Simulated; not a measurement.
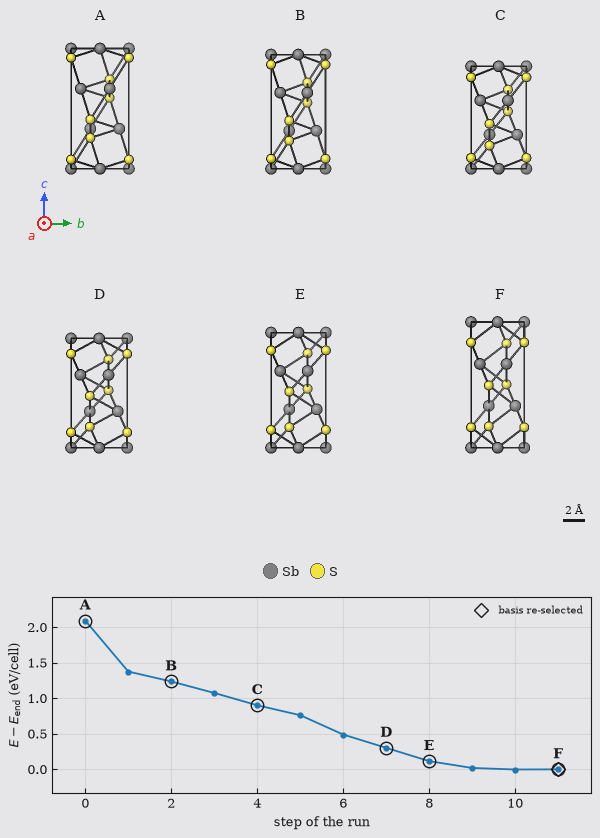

Frames of a relaxation of crystalline Sb$_{3}$S$_{2}$ (a generated structure, set up in R-3m) (coarse preliminary run), marked on the history of the run. The picture is a ball-and-stick view of the conventional cell (3 times the calculation's cell), seen along the a axis. Lengths and directions refer to the drawn axes.

Theory: DFT PBE, scalar-relativistic, plane waves, PAW. (plane-wave cutoff 420 eV; k-point mesh 3 × 3 × 3; occupations gaussian; smearing width 0.1 eV; no spin polarisation; cell and atoms relaxed; force threshold 0.04 eV/Å; at most 70 steps)

What happens along the run?

The largest moves relative to the cell, 1.08 Å, are those of S atoms. Sb stays in place. The drawn cell changes as follows: a = b 6.633 → 6.095 Å (−8.1 %), c 11.932 → 12.479 Å (+4.6 %); the volume changes by −11.7 %. Some distances before and after: S–S 1.819 → 4.059 Å, S–Sb 3.616 → 2.763 Å, S–Sb 3.439 → 3.662 Å. Near contacts open, among them: S–S (1.82 → 4.06 Å). The space group stays R-3m (No. 166). Over 10 accepted moves (11 points after the start) the energy falls by 2.094 eV per cell of the calculation. The largest force component goes from 4.5 to 0.03 eV/Å. Pressure: −1.84 GPa at the start and 0.29 GPa at the end. At 1 point the geometry stayed and the basis and grid were re-selected for the new cell (energy shift of 2.3 meV per cell of the calculation at most each time). Energy changes below include the shifts from bases selected anew. From step 0 to 2: S atoms move most (0.13 Å), volume −16.0 %, energy −0.857 eV per cell of the calculation. From step 2 to 4: S atoms move most (0.19 Å), volume −7.2 %, energy −0.335 eV per cell of the calculation. From step 4 to 7: S atoms move most (0.38 Å), volume +9.9 %, energy −0.599 eV per cell of the calculation. From step 7 to 8: S atoms move most (0.16 Å), volume +0.4 %, energy −0.187 eV per cell of the calculation. From step 8 to 11: S atoms move most (0.10 Å), volume +2.7 %, energy −0.115 eV per cell of the calculation.

```tsv
step	E − E(0), meV/atom	largest force component, eV/Å	pressure, GPa	volume, Å³/atom	note
0	0.00	4.5127	-1.84	30.305	
1	-143.46	1.9234	0.02	26.767	
2	-171.37	1.0080	0.87	25.451	
3	-203.74	0.9823	0.17	24.688	
4	-238.40	0.8776	1.84	23.619	
5	-266.38	0.6745	1.29	23.749	
6	-320.81	0.0963	1.01	24.536	
7	-358.27	0.3092	-1.71	25.953	
8	-395.73	0.3829	0.30	26.054	
9	-414.88	0.1300	-0.05	26.559	
10	-419.23	0.0307	0.30	26.765	
11	-418.78	0.0305	0.29	26.765	same geometry, new basis
```

Limits of the set-up: the k-point mesh may be coarse for a cell with partly filled bands.

Timing: the PBE cell relaxation behind this (5 atoms in its input) needed 30 s of wall time on one thread of Arm Neoverse V2, with a peak memory of 0.38 GiB. Launch command: `dft run input.yaml --threads 1 --pin off --max-ram 2560MiB --backend cpu --events-out ev --progress --plain --runs-dir out`. The host was shared, so the time is rough. The program was a development build.
